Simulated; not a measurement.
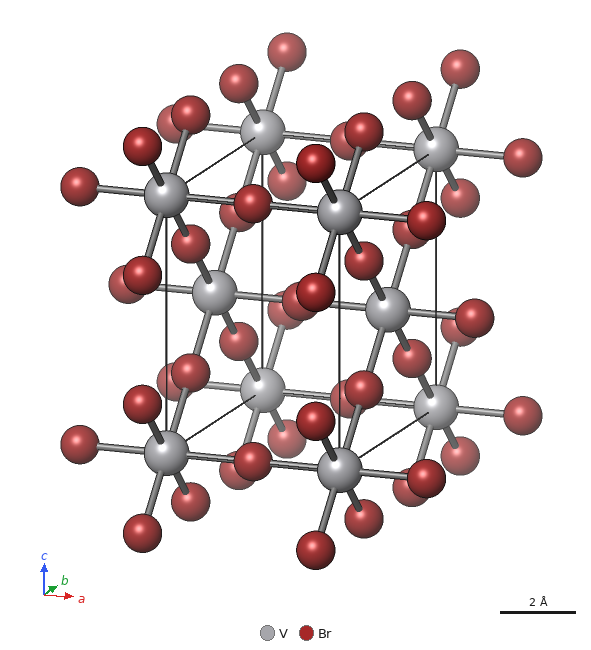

Crystal structure, ball-and-stick style, seen slightly off an axis. Lines trace the edges of the unit cell. Outside the box, the atoms bonded to those within are drawn.

VBr3, a = 5.022 Å, b = 7.205 Å, c = 7.205 Å, α = 90.00°, β = 90.00°, γ = 90.00°. Strictly the space group is P4/mmm (No. 123, within 0.01 Å). It is a distorted form of a primitive cubic structure, space group Pm-3m (No. 221) within 0.25 Å: ReO₃ type. Its origin is a structure type filled with these elements by a generator (whether the compound takes this form wasn't checked). Earlier steps of the study, as a rule a relaxation of our own, may have changed the cell and positions, so they can lie some per cent off the listed ones. The program was used for an electronic-structure calculation on it.

This one geometry was computed with an electronic-structure code (DFT, plane waves, PAW) at three levels of theory: PBEsol, PBE and LDA.

**Which level gives the highest pressure at this volume, and what does that say about its equilibrium volume?**

Highest: PBE (0.0 GPa), which points to the largest equilibrium volume. Lowest, with the smallest volume: LDA (-3.8 GPa). Levels within 0.5 GPa of each other can't be told apart.

**How does the band gap change with the level of theory?**

All levels give a metal.

**Collect the results in a table.**

| level | cutoff (eV) | k-mesh of the run's cell | gap (eV) | pressure (GPa) | absolute moment (μB/atom) |
| --- | --- | --- | --- | --- | --- |
| PBEsol | 420 | 8×8×4 | metal | -2.1 | 0.55 |
| PBE | 420 | 8×8×4 | metal | 0.0 | 0.55 |
| LDA | 420 | 8×8×4 | metal | -3.8 | 0.52 |

Gaps are taken on the k-mesh, the band path or extra points of each run.

Cost: 3 timed runs behind this (inputs of 8 atoms) took 39 s to 3.5 min of wall time each, on 2 threads of Arm Neoverse V1. Of these: PBEsol single point, 39 s; LDA single point, 47 s. Launch command: `dft run input.yaml --threads 2 --pin off --max-ram 2662MiB --backend cpu --events-out ev --progress --plain --runs-dir out`. Each time covers all that its run computed. The hosts were shared, so the times are rough. The program was a development build.
